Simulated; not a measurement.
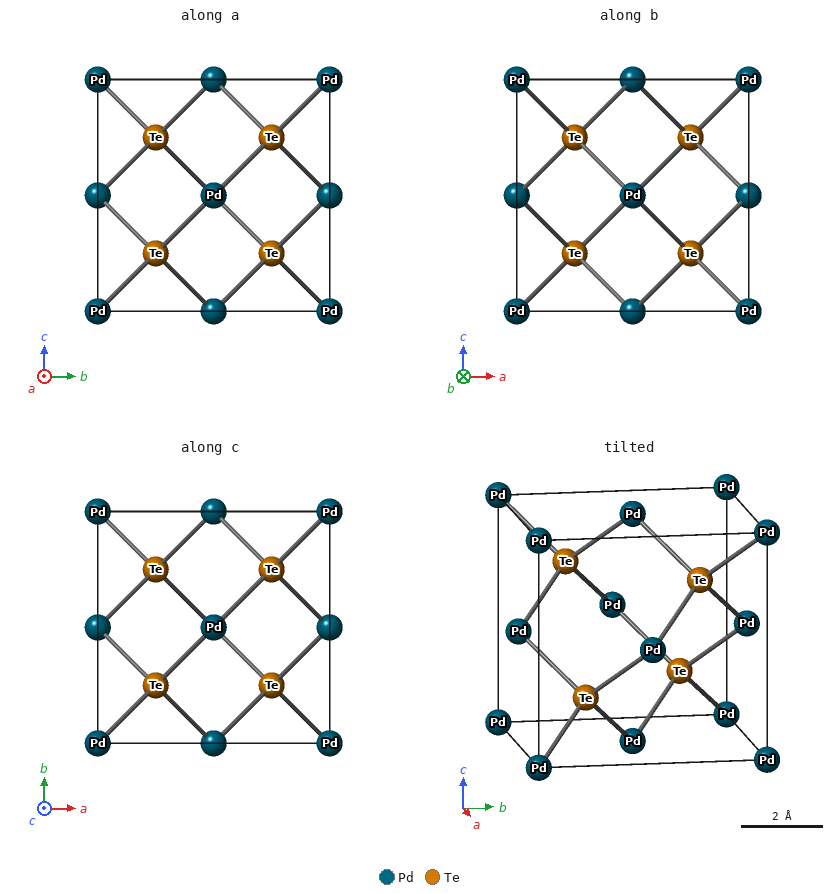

Ball-and-stick drawing of the structure, looking along the a axis, along the b axis, along the c axis and slightly off an axis. Atoms at the boundary of the conventional unit cell (the box) are drawn once for each face, edge or corner they touch.

Lattice parameters: a = 5.7600 Å, b = 5.7600 Å, c = 5.7600 Å, α = 90.000°, β = 90.000°, γ = 90.000°.

Record the structure as a CIF with its space group and independent sites.

```cif
data_structure
_symmetry_space_group_name_H-M 'F -4 3 m'
_symmetry_Int_Tables_number 216
_cell_length_a 5.7600
_cell_length_b 5.7600
_cell_length_c 5.7600
_cell_angle_alpha 90.000
_cell_angle_beta 90.000
_cell_angle_gamma 90.000
_cell_volume 191.10
loop_
_atom_site_label
_atom_site_type_symbol
_atom_site_symmetry_multiplicity
_atom_site_Wyckoff_symbol
_atom_site_fract_x
_atom_site_fract_y
_atom_site_fract_z
_atom_site_occupancy
Pd1 Pd 4 a 0.0000 0.0000 0.0000 1
Te1 Te 4 d 0.2500 0.2500 0.7500 1
```

About the cell: it is a generated cell, made by putting these elements into a known structure type (the compound may or may not exist in this form), and it is unrelaxed. The program was used for an electronic-structure calculation on it.

At this level of theory the cell isn't at rest (compressed, at 15 GPa), so its distances can differ from those at equilibrium, the more so the softer the solid.

Time and hardware: the run behind this (2 atoms in its input) took 24 s of wall time on one thread (processor not recorded). The program was a development build.
